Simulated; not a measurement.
Single-point calculation, with input and output: SmCuO2 (part 2 of 2)

Continued. System: SmCuO2 (4 atoms in the cell). Method: DFT PBE+U by linear response, scalar-relativistic, plane waves, PAW; cutoff 420 eV, 8×8×8 k-mesh, Gaussian smearing of 0.05 eV, collinear spins. The run did not end well. It belongs to a series of runs on one base structure; here: U by linear-response.

Geometry of the input (Å; fractional positions):
```
1.7382  1.0036  6.3104
-1.7382  1.0036  6.3104
0.0000  -2.0071  6.3104
Cu 0.5000  0.5000  0.5000
Sm 0.0000  0.0000  0.0000
O  0.2667  0.2667  0.2667
O  0.7333  0.7333  0.7333
```

Log, continued
```
SCF iter   1: F=—  HF=-16035.529188 eV  |F-HF|=—  |Δ(HF+E_count)|=         —  Δρ=8.14e-1 (↑6.33e-1 ↓8.14e-1)  dr2=1.84e3  dr2_m=1.11e1  M=0.214 μB ∫|m|=0.674 μB  β_m=0.30  ethr=1.00e-1  ⟨swp⟩=3.1  Hψ=9921  notcnv=0
preconditioner: auto → Kerker (q_TF=auto, 2.578 Å⁻¹)  [metal: Δε(μ)=0.006 eV  Ē_g=9.537 eV  σ=0.050 eV  W_gap=0.07  n_scr=22 (ndim 8)  ℏωp=27.8 eV  f_vac=0.000  D(μ)=9.31/eV (n_scr^D=142)]
spin=Collinear: Kerker preconditioning applied to the charge; magnetization (m = ρ↑ − ρ↓) channel mixes plain (no charge-response kernel on spin).
SCF iter   2: F=—  HF=-16176.289327 eV  |F-HF|=—  |Δ(HF+E_count)|=    1.41e2  Δρ=5.41e-1 (↑5.41e-1 ↓4.17e-1)  dr2=6.02e2  dr2_m=4.32e0  M=0.506 μB ∫|m|=0.533 μB  β_m=0.30  ethr=1.00e-1  ⟨swp⟩=5.6  Hψ=15550  notcnv=0  defer=3
SCF iter   3: F=—  HF=-16055.803769 eV  |F-HF|=—  |Δ(HF+E_count)|=    1.20e2  Δρ=4.20e-1 (↑4.20e-1 ↓3.31e-1)  dr2=3.71e2  dr2_m=2.05e0  M=0.379 μB ∫|m|=0.455 μB  β_m=0.30  ethr=1.00e-1  ⟨swp⟩=5.4  Hψ=11852  notcnv=0  defer=233
SCF iter   4: F=—  HF=-17332.641007 eV  |F-HF|=—  |Δ(HF+E_count)|=    1.28e3  Δρ=1.33e0 (↑1.30e0 ↓1.33e0)  dr2=5.60e3  dr2_m=5.08e-1  M=0.075 μB ∫|m|=0.112 μB  β_m=0.30  ethr=1.00e-1  ⟨swp⟩=5.0  Hψ=17581  notcnv=0
SCF iter   5: F=—  HF=-16010.505325 eV  |F-HF|=—  |Δ(HF+E_count)|=    1.32e3  Δρ=4.66e-1 (↑4.66e-1 ↓2.66e-1)  dr2=3.67e2  dr2_m=7.30e0  M=2.016 μB ∫|m|=2.303 μB  β_m=1.00  ethr=1.00e-1  ⟨swp⟩=5.6  Hψ=17753  notcnv=0
SCF iter   6: F=—  HF=-16104.607578 eV  |F-HF|=—  |Δ(HF+E_count)|=    9.41e1  Δρ=7.08e-1 (↑6.15e-1 ↓7.08e-1)  dr2=1.28e3  dr2_m=1.58e0  M=-0.014 μB ∫|m|=0.108 μB  β_m=0.30  ethr=1.00e-1  ⟨swp⟩=3.7  Hψ=10119  notcnv=0  defer=32
SCF iter   7: F=—  HF=-16023.967040 eV  |F-HF|=—  |Δ(HF+E_count)|=    8.06e1  Δρ=2.70e-1 (↑2.66e-1 ↓2.70e-1)  dr2=1.98e2  dr2_m=5.65e-2  M=0.632 μB ∫|m|=0.733 μB  β_m=1.00  ethr=1.00e-1  ⟨swp⟩=4.7  Hψ=12827  notcnv=0  defer=1
SCF iter   8: F=—  HF=-16118.413187 eV  |F-HF|=—  |Δ(HF+E_count)|=    9.44e1  Δρ=7.06e-1 (↑6.49e-1 ↓7.06e-1)  dr2=1.20e3  dr2_m=5.49e-1  M=0.070 μB ∫|m|=0.074 μB  β_m=0.30  ethr=1.00e-1  ⟨swp⟩=4.6  Hψ=12698  notcnv=0  defer=17
SCF iter   9: F=—  HF=-16011.628525 eV  |F-HF|=—  |Δ(HF+E_count)|=    1.07e2  Δρ=2.48e-1 (↑2.24e-1 ↓2.48e-1)  dr2=4.10e1  dr2_m=2.06e1  M=3.797 μB ∫|m|=3.863 μB  β_m=1.00  ethr=1.00e-1  ⟨swp⟩=4.5  Hψ=12342  notcnv=0  defer=5
SCF iter  10: F=—  HF=-16056.589737 eV  |F-HF|=—  |Δ(HF+E_count)|=    4.50e1  Δρ=7.91e-1 (↑4.72e-1 ↓7.91e-1)  dr2=1.06e3  dr2_m=1.79e1  M=0.403 μB ∫|m|=0.482 μB  β_m=0.30  ethr=8.73e-2  ⟨swp⟩=3.7  Hψ=9881  notcnv=0  defer=8
SCF iter  11: F=—  HF=-16047.778159 eV  |F-HF|=—  |Δ(HF+E_count)|=    8.81e0  Δρ=6.75e-1 (↑5.22e-1 ↓6.75e-1)  dr2=9.89e2  dr2_m=4.05e0  M=0.405 μB ∫|m|=0.412 μB  β_m=0.30  ethr=8.73e-2  ⟨swp⟩=2.0  Hψ=8326  notcnv=0
SCF iter  12: F=—  HF=-16013.615137 eV  |F-HF|=—  |Δ(HF+E_count)|=    3.42e1  Δρ=6.12e-1 (↑5.74e-1 ↓6.12e-1)  dr2=1.16e3  dr2_m=6.40e-1  M=0.285 μB ∫|m|=0.546 μB  β_m=0.30  ethr=8.73e-2  ⟨swp⟩=2.5  Hψ=8394  notcnv=0  defer=9
SCF iter  13: F=—  HF=-16007.743545 eV  |F-HF|=—  |Δ(HF+E_count)|=    5.87e0  Δρ=2.43e-1 (↑1.73e-1 ↓2.43e-1)  dr2=2.88e1  dr2_m=1.89e1  M=3.866 μB ∫|m|=3.882 μB  β_m=1.00  ethr=8.73e-2  ⟨swp⟩=3.6  Hψ=9472  notcnv=0  defer=4
SCF iter  14: F=—  HF=-16002.304688 eV  |F-HF|=—  |Δ(HF+E_count)|=    5.44e0  Δρ=1.11e-1 (↑1.05e-1 ↓1.11e-1)  dr2=3.18e1  dr2_m=5.31e-2  M=3.854 μB ∫|m|=3.986 μB  β_m=1.00  ethr=6.12e-2  ⟨swp⟩=2.6  Hψ=8548  notcnv=0  defer=2
SCF iter  15: F=—  HF=-16004.913841 eV  |F-HF|=—  |Δ(HF+E_count)|=    2.61e0  Δρ=1.19e-1 (↑1.19e-1 ↓9.88e-2)  dr2=3.60e1  dr2_m=1.87e-1  M=3.843 μB ∫|m|=3.938 μB  β_m=0.30  ethr=6.12e-2  ⟨swp⟩=2.2  Hψ=8342  notcnv=0
Mixer restart at iter 15: flushing history
spin-set hold released at iteration 15 (site moments contracting): the magnetisation degrees of freedom join the quasi-Newton model from the next iteration; the mixer history was flushed
SCF iter  16: F=—  HF=-16015.365078 eV  |F-HF|=—  |Δ(HF+E_count)|=    1.05e1  Δρ=8.41e-1 (↑5.83e-1 ↓8.41e-1)  dr2=1.65e3  dr2_m=2.06e1  M=0.303 μB ∫|m|=0.519 μB  β_m=0.08  ethr=6.12e-2  ⟨swp⟩=3.1  Hψ=9529  notcnv=0  recentre
SCF iter  17: F=—  HF=-16004.503218 eV  |F-HF|=—  |Δ(HF+E_count)|=    1.09e1  Δρ=9.50e-2 (↑8.48e-2 ↓9.50e-2)  dr2=2.48e1  dr2_m=5.51e-2  M=3.946 μB ∫|m|=4.091 μB  β_m=0.04  ethr=6.12e-2  ⟨swp⟩=3.1  Hψ=9303  notcnv=0
SCF iter  18: F=—  HF=-16004.061530 eV  |F-HF|=—  |Δ(HF+E_count)|=   4.42e-1  Δρ=8.94e-2 (↑4.42e-2 ↓8.94e-2)  dr2=1.08e1  dr2_m=6.47e-1  M=4.408 μB ∫|m|=4.577 μB  β_m=0.08  ethr=5.27e-2  ⟨swp⟩=2.0  Hψ=8320  notcnv=0
SCF iter  19: F=—  HF=-16004.118927 eV  |F-HF|=—  |Δ(HF+E_count)|=   5.74e-2  Δρ=7.56e-2 (↑4.57e-2 ↓7.56e-2)  dr2=2.97e0  dr2_m=1.56e0  M=4.862 μB ∫|m|=5.054 μB  β_m=0.12  ethr=2.30e-2  ⟨swp⟩=2.0  Hψ=8320  notcnv=0
SCF iter  20: F=—  HF=-16004.800660 eV  |F-HF|=—  |Δ(HF+E_count)|=   6.82e-1  Δρ=6.06e-2 (↑2.71e-2 ↓6.06e-2)  dr2=3.22e0  dr2_m=5.91e-1  M=4.840 μB ∫|m|=5.032 μB  β_m=0.14  ethr=6.32e-3  ⟨swp⟩=2.0  Hψ=8324  notcnv=0  defer=1
SCF iter  21: F=—  HF=-16005.404064 eV  |F-HF|=—  |Δ(HF+E_count)|=   6.03e-1  Δρ=2.78e-2 (↑1.47e-2 ↓2.78e-2)  dr2=1.10e0  dr2_m=8.59e-2  M=4.945 μB ∫|m|=5.276 μB  β_m=0.31  ethr=6.32e-3  ⟨swp⟩=3.0  Hψ=8813  notcnv=0  defer=1
SCF iter  22: F=—  HF=-16007.857827 eV  |F-HF|=—  |Δ(HF+E_count)|=    2.45e0  Δρ=2.32e-1 (↑2.32e-1 ↓1.50e-1)  dr2=1.01e2  dr2_m=1.90e0  M=6.663 μB ∫|m|=7.376 μB  β_m=0.21  ethr=2.35e-3  ⟨swp⟩=4.3  Hψ=10751  notcnv=0  defer=10  recentre
SCF iter  23: F=—  HF=-16006.839697 eV  |F-HF|=—  |Δ(HF+E_count)|=    1.02e0  Δρ=2.27e-1 (↑2.27e-1 ↓1.21e-1)  dr2=8.30e1  dr2_m=3.12e0  M=6.480 μB ∫|m|=7.360 μB  β_m=0.14  ethr=2.35e-3  ⟨swp⟩=2.1  Hψ=8332  notcnv=0  defer=7
SCF iter  24: F=—  HF=-16006.506027 eV  |F-HF|=—  |Δ(HF+E_count)|=   3.34e-1  Δρ=2.12e-1 (↑2.12e-1 ↓1.12e-1)  dr2=6.91e1  dr2_m=3.65e0  M=6.546 μB ∫|m|=7.095 μB  β_m=0.10  ethr=2.35e-3  ⟨swp⟩=2.0  Hψ=8324  notcnv=0  defer=2
SCF iter  25: F=—  HF=-16006.389665 eV  |F-HF|=—  |Δ(HF+E_count)|=   1.16e-1  Δρ=1.81e-1 (↑1.81e-1 ↓1.74e-1)  dr2=6.69e1  dr2_m=5.61e0  M=7.654 μB ∫|m|=7.755 μB  β_m=0.08  ethr=2.35e-3  ⟨swp⟩=2.0  Hψ=8320  notcnv=0
SCF iter  26: F=—  HF=-16006.475522 eV  |F-HF|=—  |Δ(HF+E_count)|=   8.59e-2  Δρ=2.12e-1 (↑2.12e-1 ↓1.14e-1)  dr2=6.71e1  dr2_m=4.30e0  M=6.650 μB ∫|m|=6.973 μB  β_m=0.17  ethr=2.35e-3  ⟨swp⟩=2.0  Hψ=8320  notcnv=0
SCF iter  27: F=—  HF=-16006.396828 eV  |F-HF|=—  |Δ(HF+E_count)|=   7.87e-2  Δρ=2.17e-1 (↑2.17e-1 ↓7.06e-2)  dr2=5.61e1  dr2_m=5.19e0  M=6.115 μB ∫|m|=7.293 μB  β_m=0.17  ethr=2.35e-3  ⟨swp⟩=2.9  Hψ=8530  notcnv=0
SCF iter  28: F=—  HF=-16006.009221 eV  |F-HF|=—  |Δ(HF+E_count)|=   3.88e-1  Δρ=1.65e-1 (↑1.65e-1 ↓5.15e-2)  dr2=3.25e1  dr2_m=3.09e0  M=5.859 μB ∫|m|=6.885 μB  β_m=0.21  ethr=2.35e-3  ⟨swp⟩=2.0  Hψ=8320  notcnv=0
SCF iter  29: F=—  HF=-16006.069019 eV  |F-HF|=—  |Δ(HF+E_count)|=   5.98e-2  Δρ=1.74e-1 (↑1.74e-1 ↓4.44e-2)  dr2=3.40e1  dr2_m=3.56e0  M=5.784 μB ∫|m|=7.030 μB  β_m=0.19  ethr=2.35e-3  ⟨swp⟩=2.0  Hψ=8313  notcnv=0
SCF iter  30: F=—  HF=-16005.662385 eV  |F-HF|=—  |Δ(HF+E_count)|=   4.07e-1  Δρ=3.89e-2 (↑3.89e-2 ↓7.45e-3)  dr2=1.56e0  dr2_m=2.46e-1  M=5.000 μB ∫|m|=5.934 μB  β_m=0.40  ethr=2.35e-3  ⟨swp⟩=2.0  Hψ=8320  notcnv=0
SCF iter  31: F=—  HF=-16005.771057 eV  |F-HF|=—  |Δ(HF+E_count)|=   1.09e-1  Δρ=1.07e-1 (↑1.07e-1 ↓1.17e-2)  dr2=1.13e1  dr2_m=1.47e0  M=5.000 μB ∫|m|=6.865 μB  β_m=0.25  ethr=2.35e-3  ⟨swp⟩=2.0  Hψ=8320  notcnv=0  recentre
SCF iter  32: F=—  HF=-16005.625230 eV  |F-HF|=—  |Δ(HF+E_count)|=   1.46e-1  Δρ=2.73e-2 (↑2.73e-2 ↓1.20e-2)  dr2=1.17e0  dr2_m=9.13e-2  M=4.996 μB ∫|m|=5.917 μB  β_m=0.37  ethr=2.35e-3  ⟨swp⟩=2.0  Hψ=8320  notcnv=0
SCF iter  33: F=—  HF=-16005.627392 eV  |F-HF|=—  |Δ(HF+E_count)|=   2.16e-3  Δρ=3.09e-2 (↑3.09e-2 ↓1.71e-2)  dr2=1.59e0  dr2_m=1.12e-1  M=4.994 μB ∫|m|=6.053 μB  β_m=0.65  ethr=2.35e-3  ⟨swp⟩=2.0  Hψ=8322  notcnv=0  defer=2
SCF iter  34: F=—  HF=-16005.578071 eV  |F-HF|=—  |Δ(HF+E_count)|=   4.93e-2  Δρ=2.01e-2 (↑1.11e-2 ↓2.01e-2)  dr2=3.12e-1  dr2_m=1.11e-1  M=4.988 μB ∫|m|=5.845 μB  β_m=0.50  ethr=2.35e-3  ⟨swp⟩=2.2  Hψ=8345  notcnv=0  defer=12
SCF iter  35: F=—  HF=-16005.644538 eV  |F-HF|=—  |Δ(HF+E_count)|=   6.65e-2  Δρ=3.47e-2 (↑3.47e-2 ↓1.37e-2)  dr2=1.71e0  dr2_m=1.15e-1  M=4.995 μB ∫|m|=6.099 μB  β_m=0.64  ethr=6.64e-4  ⟨swp⟩=2.5  Hψ=8398  notcnv=0  defer=11  recentre
SCF iter  36: F=—  HF=-16005.603748 eV  |F-HF|=—  |Δ(HF+E_count)|=   4.08e-2  Δρ=1.48e-2 (↑1.48e-2 ↓1.07e-2)  dr2=4.15e-1  dr2_m=3.75e-2  M=4.995 μB ∫|m|=5.866 μB  β_m=0.18  ethr=6.64e-4  ⟨swp⟩=2.1  Hψ=8316  notcnv=0  defer=12
SCF iter  37: F=—  HF=-16005.602665 eV  |F-HF|=—  |Δ(HF+E_count)|=   1.08e-3  Δρ=1.02e-2 (↑1.02e-2 ↓5.38e-3)  dr2=2.09e-1  dr2_m=8.84e-3  M=4.994 μB ∫|m|=5.781 μB  β_m=0.27  ethr=6.64e-4  ⟨swp⟩=2.1  Hψ=8225  notcnv=0  defer=6
SCF iter  38: F=—  HF=-16005.597777 eV  |F-HF|=—  |Δ(HF+E_count)|=   4.89e-3  Δρ=9.90e-3 (↑9.90e-3 ↓1.01e-3)  dr2=1.09e-1  dr2_m=1.43e-2  M=4.995 μB ∫|m|=5.717 μB  β_m=0.19  ethr=4.46e-4  ⟨swp⟩=2.1  Hψ=7637  notcnv=0  defer=5
SCF iter  39: F=—  HF=-16005.593312 eV  |F-HF|=—  |Δ(HF+E_count)|=   4.46e-3  Δρ=4.76e-3 (↑4.76e-3 ↓8.19e-4)  dr2=3.15e-2  dr2_m=3.39e-3  M=4.991 μB ∫|m|=5.667 μB  β_m=0.19  ethr=2.31e-4  ⟨swp⟩=2.5  Hψ=7820  notcnv=0  defer=32
iter 40 solved again at ethr=4.79e-6 eV; its pass at ethr=6.70e-5 eV (dr2=2.25e-3 eV) is discarded
SCF iter  40: F=—  HF=-16005.591698 eV  |F-HF|=—  |Δ(HF+E_count)|=   1.61e-3  Δρ=2.42e-3 (↑2.42e-3 ↓1.00e-3)  dr2=2.64e-3  dr2_m=1.04e-3  M=4.988 μB ∫|m|=5.610 μB  β_m=0.35  ethr=4.79e-6  ⟨swp⟩=4.1  Hψ=17317  notcnv=0  defer=71
eigensolver tolerance schedule calibrated: the retry pair's looser diagonalisation under-reported the residual by θ = 0.15 (0.13/decade); ethr = c·dr2/N_el runs at the constant in force after the calibration composes with the one it found (an armed cap, an earlier calibration), c = 6.1e-2
SCF iter  41: F=—  HF=-16005.591156 eV  |F-HF|=—  |Δ(HF+E_count)|=   5.42e-4  Δρ=1.35e-3 (↑1.35e-3 ↓7.73e-4)  dr2=6.79e-4  dr2_m=5.31e-4  M=4.988 μB ∫|m|=5.610 μB  β_m=0.43  ethr=3.43e-6  ⟨swp⟩=3.4  Hψ=8938  notcnv=0  defer=31
SCF iter  42: F=—  HF=-16005.591172 eV  |F-HF|=—  |Δ(HF+E_count)|=   1.56e-5  Δρ=6.45e-4 (↑6.45e-4 ↓1.66e-4)  dr2=4.49e-4  dr2_m=7.63e-5  M=4.988 μB ∫|m|=5.615 μB  β_m=0.47  ethr=8.84e-7  ⟨swp⟩=4.1  Hψ=9394  notcnv=0  defer=12
SCF iter  43: F=—  HF=-16005.591164 eV  |F-HF|=—  |Δ(HF+E_count)|=   7.26e-6  Δρ=5.76e-4 (↑5.76e-4 ↓1.33e-4)  dr2=3.20e-4  dr2_m=5.62e-5  M=4.989 μB ∫|m|=5.614 μB  β_m=0.71  ethr=5.84e-7  ⟨swp⟩=2.1  Hψ=7273  notcnv=0  defer=4
SCF iter  44: F=—  HF=-16005.591157 eV  |F-HF|=—  |Δ(HF+E_count)|=   7.47e-6  Δρ=1.53e-4 (↑1.53e-4 ↓8.11e-5)  dr2=2.56e-5  dr2_m=1.65e-6  M=4.988 μB ∫|m|=5.607 μB  β_m=0.58  ethr=4.16e-7  ⟨swp⟩=2.5  Hψ=7676  notcnv=0  defer=2
SCF iter  45: F=—  HF=-16005.591156 eV  |F-HF|=—  |Δ(HF+E_count)|=   1.08e-6  Δρ=5.51e-5 (↑5.51e-5 ↓2.89e-5)  dr2=2.44e-6  dr2_m=5.86e-7  M=4.988 μB ∫|m|=5.607 μB  β_m=0.79  ethr=3.34e-8  ⟨swp⟩=4.2  Hψ=10117  notcnv=0  defer=2
SCF iter  46: F=—  HF=-16005.591157 eV  |F-HF|=—  |Δ(HF+E_count)|=   1.12e-6  Δρ=7.99e-5 (↑7.99e-5 ↓1.35e-5)  dr2=5.90e-6  dr2_m=9.54e-7  M=4.988 μB ∫|m|=5.605 μB  β_m=0.70  ethr=3.18e-9  ⟨swp⟩=3.7  Hψ=9383  notcnv=0
SCF iter  47: F=—  HF=-16005.591157 eV  |F-HF|=—  |Δ(HF+E_count)|=   3.32e-7  Δρ=3.01e-5 (↑3.01e-5 ↓6.67e-6)  dr2=8.20e-7  dr2_m=1.25e-7  M=4.988 μB ∫|m|=5.606 μB  β_m=0.64  ethr=3.18e-9  ⟨swp⟩=2.3  Hψ=7289  notcnv=0
SCF iter  48: F=—  HF=-16005.591157 eV  |F-HF|=—  |Δ(HF+E_count)|=   3.16e-8  Δρ=9.80e-6 (↑9.80e-6 ↓4.33e-6)  dr2=6.28e-8  dr2_m=1.34e-8  M=4.988 μB ∫|m|=5.606 μB  β_m=0.54  ethr=1.07e-9  ⟨swp⟩=2.6  Hψ=7532  notcnv=0
SCF iter  49: F=—  HF=-16005.591157 eV  |F-HF|=—  |Δ(HF+E_count)|=   1.15e-8  Δρ=4.73e-6 (↑4.73e-6 ↓1.92e-6)  dr2=3.44e-8  dr2_m=2.51e-9  M=4.988 μB ∫|m|=5.606 μB  β_m=0.59  ethr=8.17e-11  ⟨swp⟩=4.3  Hψ=11069  notcnv=0
SCF iter  50: F=—  HF=-16005.591157 eV  |F-HF|=—  |Δ(HF+E_count)|=   4.21e-9  Δρ=1.85e-6 (↑1.85e-6 ↓9.63e-7)  dr2=5.20e-9  dr2_m=3.25e-10  M=4.988 μB ∫|m|=5.606 μB  β_m=0.68  ethr=4.48e-11  ⟨swp⟩=3.0  Hψ=7830  notcnv=0
SCF iter  51: F=—  HF=-16005.591157 eV  |F-HF|=—  |Δ(HF+E_count)|=  8.42e-10  Δρ=6.09e-7 (↑6.09e-7 ↓4.39e-7)  dr2=4.42e-10  dr2_m=1.66e-11  M=4.988 μB ∫|m|=5.606 μB  β_m=0.66  ethr=6.76e-12  ⟨swp⟩=3.2  Hψ=8702  notcnv=0
SCF iter  52: F=—  HF=-16005.591157 eV  |F-HF|=—  |Δ(HF+E_count)|=  1.22e-10  Δρ=4.65e-7 (↑4.65e-7 ↓2.23e-7)  dr2=2.24e-10  dr2_m=2.94e-11  M=4.988 μB ∫|m|=5.606 μB  β_m=0.83  ethr=1.55e-12 (applied; sched 1.00e-12)  ⟨swp⟩=3.2  Hψ=8223  notcnv=0
SCF iter  53: F=—  HF=-16005.591157 eV  |F-HF|=—  |Δ(HF+E_count)|=  4.37e-11  Δρ=2.35e-7 (↑2.35e-7 ↓5.85e-8)  dr2=4.46e-11  dr2_m=6.81e-12  M=4.988 μB ∫|m|=5.606 μB  β_m=0.92  ethr=1.33e-12 (applied; sched 1.00e-12)  ⟨swp⟩=2.0  Hψ=7246  notcnv=0
SCF iter  54: F=-16005.591157 eV  HF=-16005.591157 eV  |F-HF|=5.46e-12  |Δ(HF+E_count)|=  1.82e-12  Δρ=7.25e-8 (↑7.25e-8 ↓3.83e-8)  dr2=6.46e-12  dr2_m=4.97e-13  M=4.988 μB ∫|m|=5.606 μB  ethr=1.33e-12 (applied; sched 1.00e-12)  ⟨swp⟩=2.0  Hψ=7246  notcnv=0
SCF 1 converged in 54 iterations: F = -16005.591157 eV  dr2 = 6.46e-12
  greatest PAW one-centre occupation: 1.000 electrons in one spin orbital (limit 2), on the Cu atom at site 0 (counted from 0), in its partial waves of l = 1
```

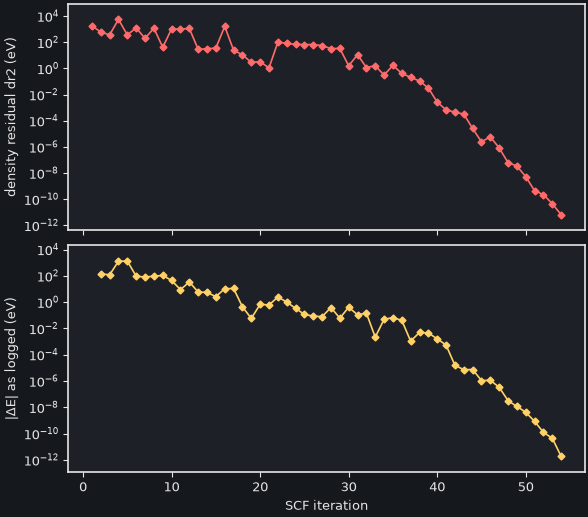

Fig. 1: Convergence of the self-consistent field: density residual dr2 and size of the energy change against the SCF iteration. The run ended after 54 iterations.

```
LR-U reference ψ shed before the perturbed-orbit SCFs — 0.08 GiB of wavefunction and exchange-operator storage released
NSCF: frozen V_eff on 65 k-points
NSCF: frozen V_eff on 300 k-points
DFPT response loops at q = (0, 0, -0.5) (fractional): preconditioner auto → Kerker (q_TF=auto, 2.578 Å⁻¹) (partly filled bands, converged f_vac=0.022); β = 1.00, the filter's whole step (`scf.mixing.beta` (0.30) is not read by the response loops under this deck's `scf.mixing.preconditioner`; to damp them name `kerker` or `kerker_dos`, under which they read `scf.mixing.beta`, and type it under 1.00, their step now; both keys bind the ground state too); Broyden in place of MSR1
NSCF: frozen V_eff on 300 k-points
DFPT response loops at q = (0, -0.5, -0.5) (fractional): mixed as the last ones told, above
```

What the run reported

```tsv
quantity	value
outcome	stopped at the time limit
space group (tolerance 0.01 Å)	R-3m (166)
wall time	76 s (CPU time 4.8 min)
peak memory	1.4 GiB
```

The run was cut off by its time limit, so the output is incomplete. Warnings of the run: the SCF threshold is looser than advised for the printed stress.

Hardware used: 4 threads of Intel Xeon 6975P-C (Granite Rapids). The host was shared with other jobs. The program was a development build.
